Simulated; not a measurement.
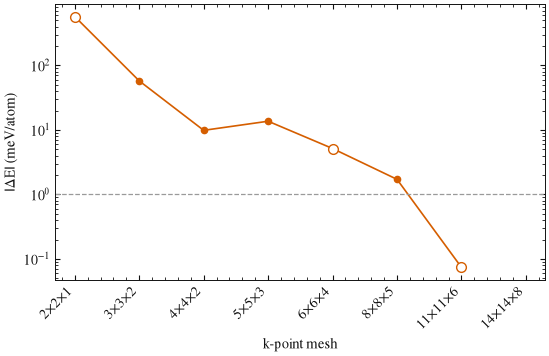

One cell, run at 8 values of the k-point mesh.
- system: Y (P6_3/mmc, 2 atoms in the cell)
- method: DFT, r2SCAN, plane waves (500 eV) with PAW, scalar-relativistic; Fermi–Dirac smearing of 0.1 eV
ΔE is the free energy less its value at the densest setting, 14×14×8.
Dashed lines or grey bands mark the tolerance: 1 meV/atom.
On logarithmic panels, open markers lie below the reference value and filled ones above.

> From which setting is the free energy converged to 1 meV/atom?

The free energy is within 1 meV/atom of the densest setting's value from 11×11×6 on. It is off by 570 meV/atom at 2×2×1, 14 meV/atom at 5×5×3 and 1.7 meV/atom at 8×8×5.

Timing: 8 timed runs behind this (inputs of 2 atoms) needed 1.1 to 7.1 s of wall time each (median 2 s), on 2 threads of Arm Neoverse V2. The hosts were shared, and the program was a development build.
